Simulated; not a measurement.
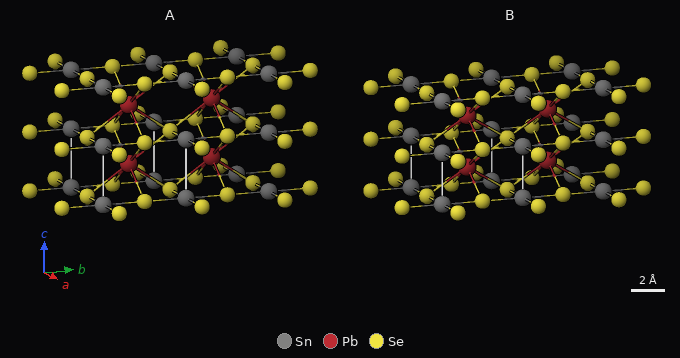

Two geometries of crystalline SnPbSe2 (a generated structure, set up in P4/mmm) (coarse preliminary run), drawn at one scale. One is the start of a relaxation, the other its converged end. A ball-and-stick model of the cell of the calculation, repeated 1 × 2 × 2 with one cell outlined, seen slightly off an axis.

Computed with an electronic-structure code, DFT PBE, scalar-relativistic, plane waves, PAW. (plane-wave cutoff 420 eV; k-point mesh 4 × 4 × 6; occupations gaussian; smearing width 0.1 eV; no spin polarisation; cell and atoms relaxed; force threshold 0.04 eV/Å; at most 70 steps)

Q: Which one is relaxed?

A: Structure A is the relaxed one. After 3 accepted moves (4 points after the start) the energy has fallen by 137 meV per atom. All forces vanish by symmetry, so only the cell relaxes. The pressure goes from 10.26 to −0.10 GPa. At 1 point the geometry stayed and the basis and grid were re-selected for the new cell (energy shift of 1.4 meV per atom at most each time). No atom moves by more than 0.005 Å relative to the cell. The volume changes by +20.8 %, with a = b 5.372 → 5.527 Å (+2.9 %), c 3.281 → 3.743 Å (+14.1 %). Among the contacts that change: Se–Se 3.281 → 3.743 Å, Pb–Se 3.147 → 3.338 Å, Se–Sn 2.686 → 2.763 Å. The space group stays P4/mmm (No. 123). The run took 25 s on 1 thread of Arm Neoverse V2 (shared host), peak memory 0.43 GiB.
